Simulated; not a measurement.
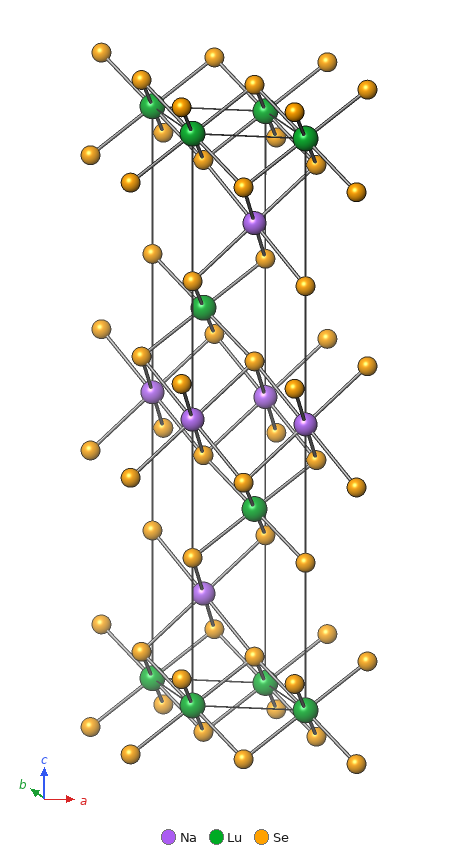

Ball-and-stick drawing of the structure, looking slightly off an axis. The frame is the conventional unit cell; atoms at its boundary are shown with their periodic copies. Some atoms of the next cells are drawn as well.

NaLuSe₂, α-NaFeO₂ type, space group R-3m (No. 166), a = 4.069 Å, b = 4.069 Å, c = 21.007 Å, α = 90.00°, β = 90.00°, γ = 120.00°. The structure was taken from a structure type filled with these elements by a generator (whether the compound takes this form wasn't checked). Earlier steps of the study may have refined or changed the cell and positions. An electronic-structure calculation with the program was run on it.

This one geometry was computed with an electronic-structure code (DFT, plane waves, PAW) at four levels of theory: PBE with spin-orbit coupling, PBEsol, r2SCAN and LDA.

Q: Which level gives the highest pressure at this volume, and what does that say about its equilibrium volume?

A: Highest: PBE with spin-orbit coupling (-0.1 GPa), which points to the largest equilibrium volume. Lowest, with the smallest volume: LDA (-4.3 GPa). Levels within 0.5 GPa of each other can't be told apart.

Q: How does the band gap change with the level of theory?

A: PBE with spin-orbit coupling: a gap of 1.77 eV on the k-mesh; LDA: a gap of 1.77 eV on the k-mesh; PBEsol: a gap of 1.83 eV on the k-mesh; r2SCAN: a gap of 2.34 eV on the k-mesh.

Q: Collect the results in a table.

A:
| level | cutoff (eV) | k-mesh of the run's cell | gap (eV) | pressure (GPa) |
| --- | --- | --- | --- | --- |
| PBE with spin-orbit coupling | 420 | 10×10×10 | 1.77 | -0.1 |
| PBEsol | 420 | 10×10×10 | 1.83 | -2.3 |
| r2SCAN | 500 | 10×10×10 | 2.34 | -1.1 |
| LDA | 420 | 10×10×10 | 1.77 | -4.3 |

Gaps are taken on the k-mesh, the band path or extra points of each run.

Wall times with 4 atoms in the input: LDA single point, 18 s; PBEsol single point, 18 s; r2SCAN single point, 54 s; PBE single point with spin-orbit coupling, 3.8 min. They ran on 2 threads of Arm Neoverse V2. Launch command: `dft run input.yaml --threads 2 --pin off --max-ram 2662MiB --backend cpu --events-out ev --progress --plain --runs-dir out`. This isn't a like-for-like benchmark. The hosts were shared, so the times are rough. The program was a development build.
